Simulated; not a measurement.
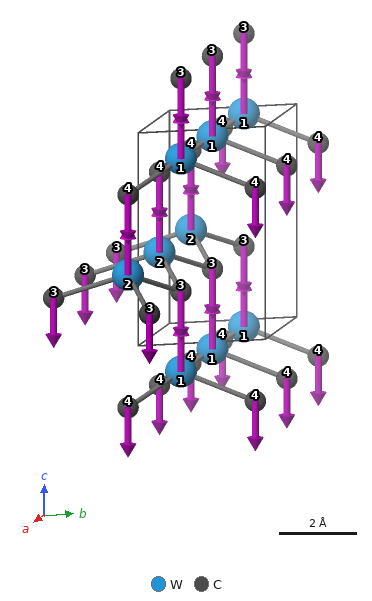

A relaxation of a crystal of WC (a generated structure, set up in P6_3mc). The starting structure is drawn; purple arrows show the displacements (the part carried along by the change of the cell is left out), magnified 10 times.

A ball-and-stick model of the cell of the calculation, repeated 3 × 1 × 1 with one cell outlined, seen slightly off an axis.

Case: cell and atoms relaxed from a first guess.

Level of theory: DFT, PBE, PAW with the program's default frozen-core files, scalar-relativistic. (plane-wave cutoff 420 eV; k-point mesh 12 × 12 × 7; occupations fermi dirac; smearing width 0.05 eV; no spin polarisation; cell and atoms relaxed; force threshold 0.005 eV/Å; at most 80 steps)

> Describe the change and its energy.

After 8 accepted moves (10 points after the start) the energy has fallen by 1.168 eV per cell of the calculation. Largest force component: 0.63 eV/Å at the start, 0.00068 eV/Å at the end. The pressure goes from −26.64 to 0.00 GPa. At 2 points the geometry stayed and the basis and grid were re-selected for the new cell (energy shift of 3.3 meV per cell of the calculation at most each time). The largest moves relative to the cell, 0.13 Å, are those of W1, W2, C3 and C4. C4 goes along −c. By element the largest moves are C 0.13 Å, W 0.13 Å. The volume changes by −15.1 %, with a = b 3.485 → 3.126 Å (−10.3 %), c 5.680 → 5.994 Å (+5.5 %). Near-neighbour distances that change, for instance: W1–W1 3.485 → 3.126 Å, W1–C3 2.136 → 1.985 Å, W1–C4 2.132 → 2.069 Å. Among the angles between lasting bonds that change: C4–W1–C4 109.6° → 98.1°, W2–C3–W2 109.6° → 98.1°, C3–W1–C4 109.3° → 119.3°. The space group stays P6_3mc (No. 186). The run took roughly 90 core-seconds on a shared host.
